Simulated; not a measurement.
**Ir: density, localisation and related maps**

```yaml
crystal:
  lattice:
    - [3.00857, 0.00000, 0.00000]
    - [0.00000, 3.00857, 0.00000]
    - [0.00000, 0.00000, 3.00857]
  atoms:
    - { symbol: Ir, position: [0.00000, 0.00000, 0.00000] }
    - { symbol: Ir, position: [0.50000, 0.50000, 0.50000] }
```

Space group Im-3m; set up as Ir, bcc; a generated structure, not necessarily the stable one; changed on purpose from its base cell (volume × 0.92); computed pressure about 34 GPa in this cell; spin-polarised.

These are results of an electronic-structure code, DFT, r2SCAN, plane waves (500 eV) with PAW, scalar-relativistic, not measurements.

The density is the valence pseudo-density of a PAW calculation; it isn't the true density close to the nuclei.

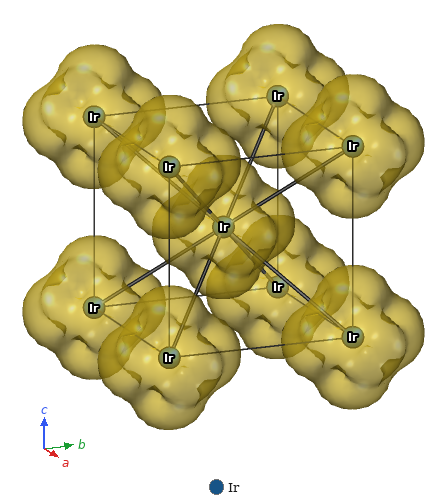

Figure 1. Isosurface of the spin density (up minus down) at +0.06 e/Å³ (yellow), seen slightly off an axis. Sticks mark near contacts.

Question: Which atoms carry the moments, and with what signs?

Answer: The largest spin moments sit on Ir: +0.7 μB (×2) in one cell of 2 atoms: parallel main moments, as they must be, since the calculation's own cell holds one magnetic site. The cell of the calculation (1 atoms) carries 0.7 μB of net spin moment.

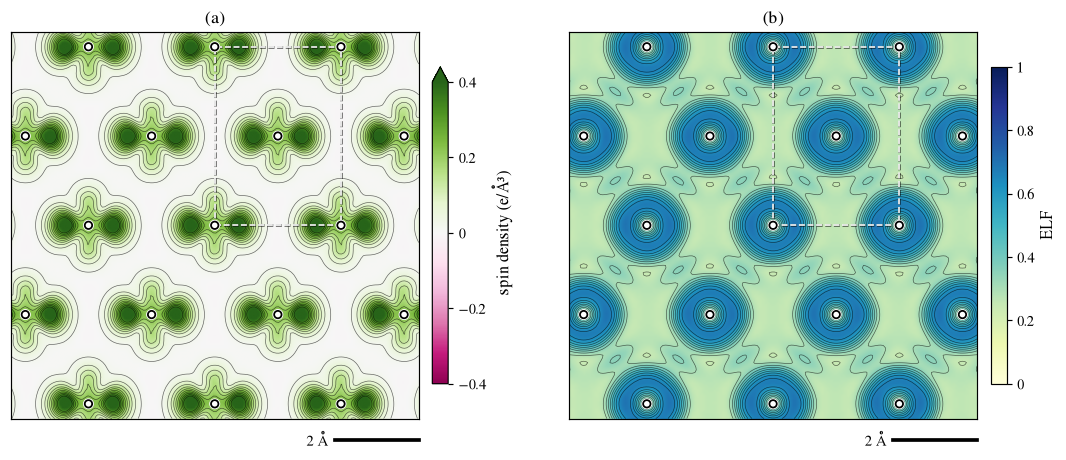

Figure 2. (a) spin density; (b) electron localisation function on the (101̄) plane of the conventional cell. Circles mark the nuclei in the plane (Ir).

Question: What does the map show?

Answer:
- The plane passes through Ir nuclei.
- Ir–Ir (2.61 Å): the ELF is about 0.35 at the midpoint.
- The features right at Ir lie inside the PAW spheres, where the map follows smoothed inner orbitals and isn't to be read closely.

Question: Does the calculation give a band gap?

Answer: It is gapless in this calculation (a metal or semimetal).

Time and hardware: a run of the r2SCAN equation of state behind this needed 8.5 s (wall time) on 2 threads of Intel Xeon Platinum 8259CL (Skylake/Cascade Lake), with a peak memory of 0.39 GiB. Launch command: `dft run input.yaml --threads 2 --pin off --max-ram 6144MiB --backend cpu --events-out ev --progress --plain --runs-dir out`. The host was shared, so the time is rough. The program was a development build.
